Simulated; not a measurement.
System: V, space group Im-3m (No. 229) (one of a set of cubic test structures, which need not be the stable phase).

One of the inputs:
```
crystal:
  lattice:
    - [-1.484966140627, 1.484966140627, 1.484966140627]
    - [1.484966140627, -1.484966140627, 1.484966140627]
    - [1.484966140627, 1.484966140627, -1.484966140627]
  atoms:
    - { symbol: V, position: [0.0, 0.0, 0.0] }
kpoints:
  mp_grid: { grid: [6, 6, 6] }
hamiltonian:
  xc: hse06
  pseudopotentials: { kind: paw, source: dft }
scf:
  occupations: { method: fermi_dirac, width: 0.1 }
  convergence: { dr2_threshold: "1e-10 eV" }
  exx: { energy_threshold: "1e-8 eV", singularity: regularized }
output:
  forces: true
  stress: true
  eigenvalues: true
```

Launched with:
```bash
dft run input.yaml --threads 2
```

Computed with a development build: equation of state of a cubic crystal from periodic Kohn-Sham density functional theory without spin, third-order Birch-Murnaghan fit to the free energies; pressure corrected for the finite basis. Level: HSE06.

```csv
setting,value
structure type,bcc
atoms in cell,1
space group number,229
lattice centring,body-centred primitive
k mesh,6×6×6
occupation method,Fermi–Dirac
occupation width,0.1 eV
wave cutoff,840 eV
datasets,hand-made PAW
density tolerance,1e-10 eV
bands,11
density cutoff ratio,4
search for lower states,default
exchange singularity,regularized
```

Predict the energy above the lowest point against volume. The volume takes the values 12.30, 12.70, 13.10, 13.50, 13.90 Å³/atom.

A third-order Birch–Murnaghan fit gives V0 = 13.21 Å³/atom, B0 = 208 GPa. The energy above the lowest point is 44.1 meV/atom at volume 12.30 Å³/atom and 21.4 meV/atom at 13.90 Å³/atom; the lowest computed point is at volume 13.10 Å³/atom (0.0 meV/atom), and no other minimum shows.

| volume (Å³/atom) | energy above the lowest point (meV/atom) |
| --- | --- |
| 12.30 | 44.1 |
| 12.70 | 12.9 |
| 13.10 | 0.0 |
| 13.50 | 3.5 |
| 13.90 | 21.4 |

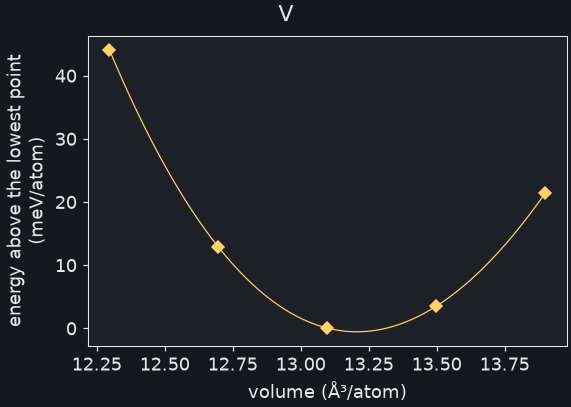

Keep in mind: coarse k-mesh, values are not converged in k.
